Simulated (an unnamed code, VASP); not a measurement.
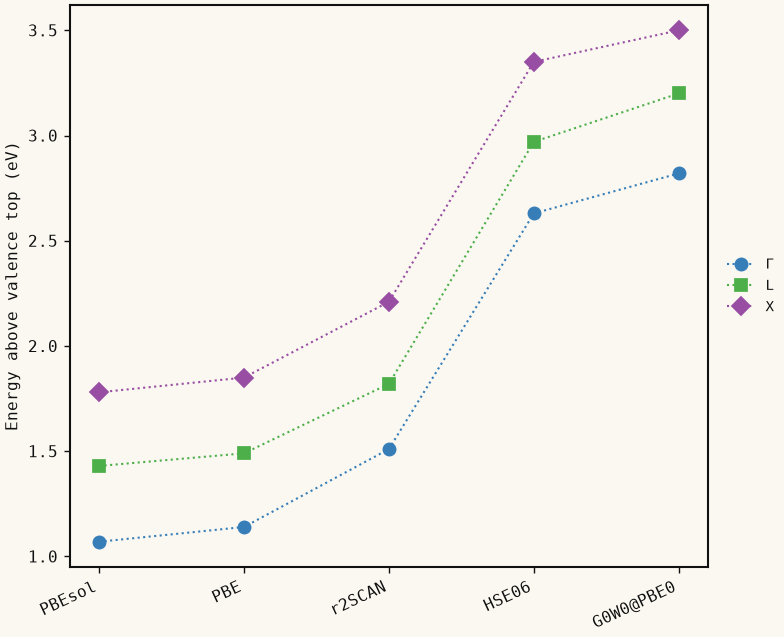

Lowest conduction level at each named k point, counted from the valence-band top at X, by several methods on one cell of fluorite-type TiO2, space group Fm-3m, 3 atoms in the primitive cell, relaxed with r2SCAN; cubic a = 4.794 Å. All runs are without spin-orbit coupling and carry no moments. The cell is at 6 GPa in PBE.

```
   method  program  Γ (eV)  L (eV)  X (eV)
   PBEsol     VASP    1.07    1.43    1.78
      PBE  unnamed    1.14    1.49    1.85
   r2SCAN  unnamed    1.51    1.82    2.21
    HSE06  unnamed    2.63    2.97    3.35
G0W0@PBE0  unnamed    2.82    3.20    3.50
```

**What does G0W0@HSE06 give? It was run as: HSE06, unnamed-code PAW set, 6×6×6 k mesh, 420 eV cutoff, fixed occupations (unnamed code), G0W0 with empty bands 151, screening cutoff 180 eV and frequency treatment contour deformation.**

It starts from HSE06, whose row gives 2.63 eV at Γ. G0W0@HSE06 gives 2.57 eV at Γ, 2.94 eV at L and 3.24 eV at X, which is −0.06 eV from HSE06 at Γ.

**How do the methods rank at Γ?**

From low to high: PBEsol 1.07, PBE 1.14, r2SCAN 1.51, G0W0@HSE06 2.57, HSE06 2.63, G0W0@PBE0 2.82 eV. Too close to rank are PBEsol against PBE (different programs, potentials and cutoffs) and G0W0@HSE06 against HSE06.

**Do the methods agree on which of these conduction levels is lowest?**

Yes: all put it at Γ.

Settings. PBEsol: VASP PAW recommended PBE set, 10×10×10 k mesh, 520 eV cutoff, Gaussian smearing of 0.01 eV (VASP 6.6.1). PBE: unnamed-code PAW set, 10×10×10 k mesh, 420 eV cutoff, Fermi-Dirac smearing of 0.02 eV (unnamed code). r2SCAN: unnamed-code PAW set, 10×10×10 k mesh, 500 eV cutoff, fixed occupations (unnamed code). HSE06: unnamed-code PAW set, 6×6×6 k mesh, 420 eV cutoff, fixed occupations (unnamed code). G0W0@PBE0: PBE0, unnamed-code PAW set, 6×6×6 k mesh, 420 eV cutoff, fixed occupations (unnamed code), G0W0 with empty bands 151, screening cutoff 180 eV and frequency treatment contour deformation.

These are six of the 12 methods that were run on this cell. The runs come from different programs and meshes, which adds differences of its own. The usual form of TiO2 is rutile or anatase. PBEsol, r2SCAN, G0W0@HSE06, HSE06 and G0W0@PBE0: the PAW data sets were made with another functional. LDA, GGA and most meta-GGA functionals understate gaps. G0W0@HSE06: the k mesh is thin for GW. HSE06: the k mesh is thin for exact exchange. The GW values are at finite bands, cutoffs and mesh, short of the basis limit.

Wall times: PBE band structure in the unnamed code, 1.1 s on 2 threads; r2SCAN single point in the unnamed code, 2.8 s on 2 threads; HSE06 single point in the unnamed code, 35 s on 2 threads. Between them, the runs used 1 to 2 threads of various AMD EPYC, Arm Neoverse and Intel Xeon processors, plus one NVIDIA H100 GPU for 2 of the runs. Each time covers all that its run computed. The hosts were shared, and the unnamed code was a development build.
